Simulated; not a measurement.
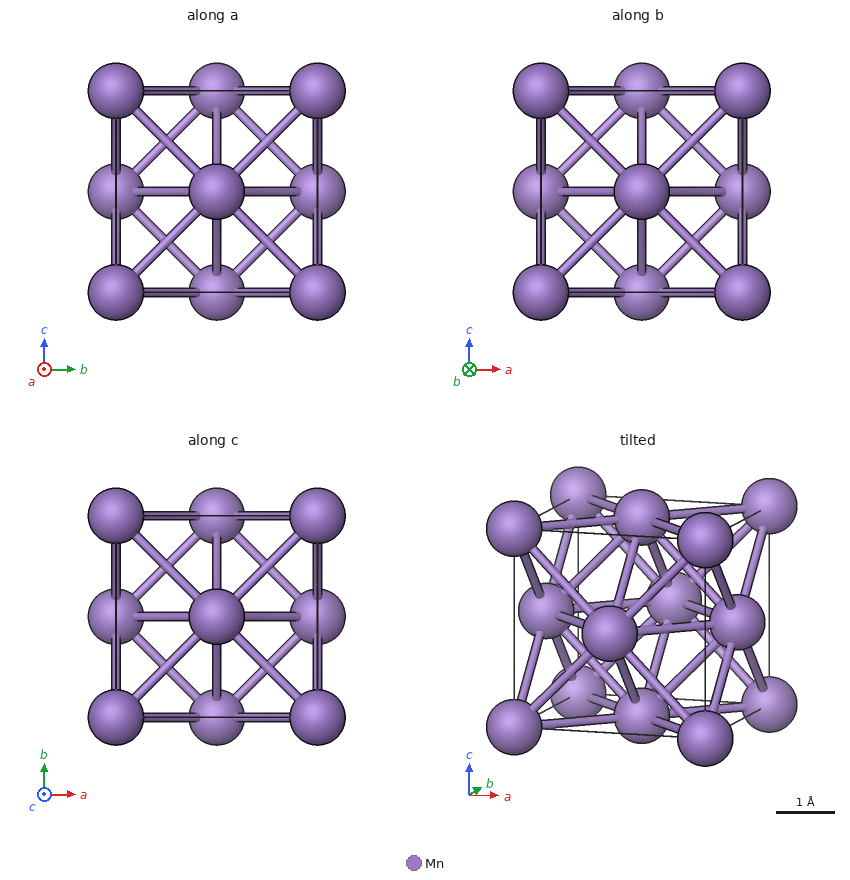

A ball-and-stick picture of a crystal structure, seen along the a axis, along the b axis, along the c axis and slightly off an axis. The edges of the conventional unit cell are marked.

Lattice parameters: a = 3.512 Å, b = 3.512 Å, c = 3.512 Å, α = 90.00°, β = 90.00°, γ = 90.00°. Put a along x and b in the xy plane.

**Turn the picture into a POSCAR file.**

```
Mn
1.0
     3.512    0.000    0.000
     0.000    3.512    0.000
     0.000    0.000    3.512
Mn
4
Direct
  0.0000 0.0000 0.0000
  0.0000 0.5000 0.5000
  0.5000 0.0000 0.5000
  0.5000 0.5000 0.0000
```

The model was built from a structure type filled with this element by a generator (whether the element takes this form wasn't checked). The cell was then set to another volume. A calculation with the program used it as input.

Cost: the r2SCAN single point behind this took 28 s of wall time on 2 threads (processor not recorded). The program was a development build.
